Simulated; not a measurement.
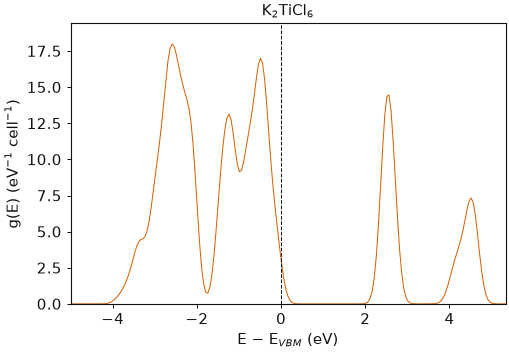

Density of states. Energies are counted from the top of the valence band. The curve is built from the levels of the k mesh with Gaussians 0.3 eV wide, which also blur the band edges.

Calculation on K2TiCl6, space group I4/mmm (No. 139), 9 atoms in the cell, K2CoF6-139 type type.

DFT, r2SCAN+rVV10, plane waves, PAW, no spin polarisation, 6×6×6 k mesh, 500 eV cutoff, Fermi-Dirac smearing of 0.03 eV.

**Is there a gap at the Fermi level, and how wide?**

There is a gap; over the k points computed it is 2.34 eV.

**How wide is the upper valence band?**

The upper group of valence states starts about 4.0 eV under the valence-band top, with a gap beneath it; it holds about 36 electrons a cell.

The r2SCAN+rVV10 single point behind this (9 atoms in its input) took 14 s (wall time) on 4 threads of Arm Neoverse V2, with a peak memory of 1.7 GiB. The host was shared with other jobs. The program was a development build.
